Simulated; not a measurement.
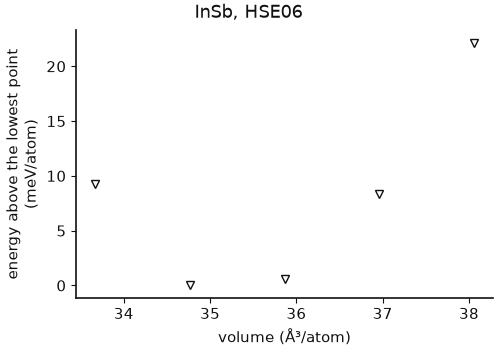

The picture above shows the energy above the lowest point against volume for InSb, space group F-43m (No. 216) (one of a set of cubic test structures, which need not be the stable phase).

Method: equation of state of a cubic crystal from periodic Kohn-Sham density functional theory without spin; pressure corrected for the finite basis (development build). Level: HSE06.

```tsv
setting	value
structure type	zinc blende
atoms in cell	2
space group number	216
lattice centring	face-centred primitive
k mesh	4×4×4
occupation method	Fermi–Dirac
occupation width	0.05 eV
wave cutoff	420 eV
datasets	soft-1 PAW
density tolerance	1e-10 eV
bands	18
density cutoff ratio	4
search for lower states	default
exchange singularity	Wigner-Seitz
```

From this curve and the settings, what does the calculation give for the pressure at the same points?

The pressure falls from 2.190 GPa at volume 33.67 Å³/atom to −2.479 GPa at 38.06 Å³/atom, and changes sign near 35.3 Å³/atom.

```tsv
volume (Å³/atom)	pressure (GPa)
33.67	2.190
34.76	0.570
35.86	-0.680
36.96	-1.552
38.06	-2.479
```

Caveats: coarse k-mesh, values are not converged in k.
